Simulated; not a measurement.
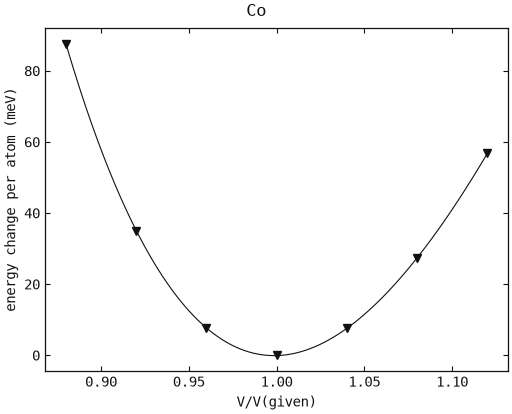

The picture above shows the energy change per atom against V/V(given) for Co, space group Fd-3m (No. 227).

The given structure:
```
CELL_PARAMETERS angstrom
0.00000 2.56953 2.56953
2.56953 0.00000 2.56953
2.56953 2.56953 0.00000
ATOMIC_POSITIONS crystal
Co 0.12500 0.12500 0.12500
Co 0.87500 0.87500 0.87500
```

Computed with an electronic-structure code: plane-wave DFT, scalar-relativistic PAW made under PBE with cores redone for the functional, no dispersion; the given relaxed cell is scaled uniformly, energy at zero smearing counts from the unscaled cell, pressure at the given Fermi-Dirac smearing is positive in compression. Level: RPBE, spin-polarised. The state reached is ferromagnetic.

```csv
setting,value
wave cutoff,420 eV
smearing width,0.05 eV
k mesh,12×12×12
```

V(given) is 16.97 Å³/atom.

From this curve and the settings, what does the calculation give for the pressure and largest site moment at the same points?

The pressure falls from 15.45 GPa at V/V(given) 0.88 to −7.91 GPa at 1.12, and changes sign near 1.00. The largest site moment rises from 1.69 μB at V/V(given) 0.88 to 1.86 μB at 1.12.

```
V/V(given)  pressure (GPa)  largest site moment (μB)
      0.88           15.45                      1.69
      0.92            9.15                      1.73
      0.96            3.97                      1.76
      1.00           -0.10                      1.78
      1.04           -3.31                      1.81
      1.08           -5.88                      1.83
      1.12           -7.91                      1.86
```

Keep in mind: search for a lower magnetic state is off.

Time and hardware: 7 timed runs behind this (RPBE equation of state; inputs of 2 atoms) took 2.1 to 2.6 s of wall time each (median 2.3 s), on 2 threads (processor not recorded). The program was a development build.
